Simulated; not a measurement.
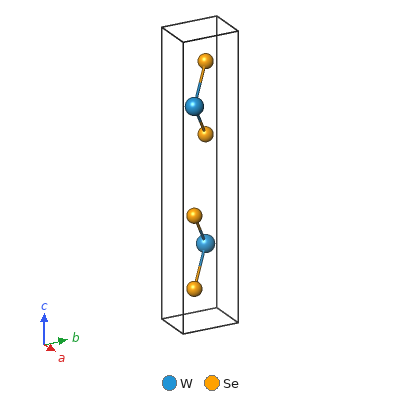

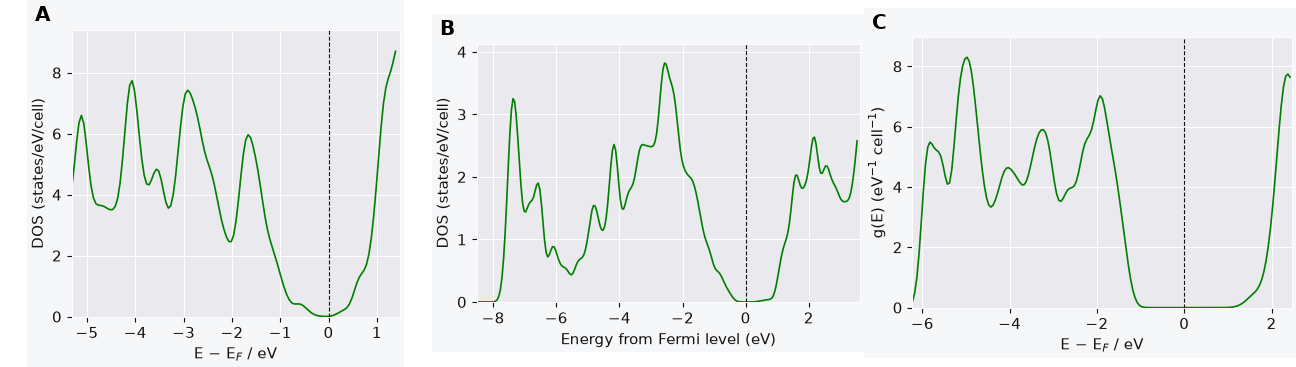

The first picture shows a structure, the second three computed total densities of states of different materials (energies from the Fermi level, put mid-gap where there is a gap; curves built from the levels of the k mesh are broadened by Gaussians of 0.3 to 0.4 eV). The structure was calculated with DFT, r2SCAN, plane waves, PAW, no spin polarisation.

### Which plot belongs to the structure shown?

A. The structure is WSe2, space group P6_3/mmc (No. 194), 6 atoms in the cell, 2H (MoS2) bulk type, epitaxial (xy) strain +4.0%, and the calculation gives a gap of 0.6 eV. The others: B is GaAs, space group P6_3mc (No. 186), 4 atoms in the cell, wurtzite type, uniaxial (z) strain −2.0% (r2SCAN, gap 0.9 eV); C is TiO2, space group I4_1/amd (No. 141), 6 atoms in the cell, anatase type, epitaxial (xy) strain +1.0% (r2SCAN, gap 2.5 eV).

Run times: 3 timed runs behind this (r2SCAN single point; inputs of 4 to 6 atoms) took 12 to 14 s of wall time each, on 2 threads of AMD EPYC 7R13 (Zen 3). The hosts were shared, and the program was a development build.
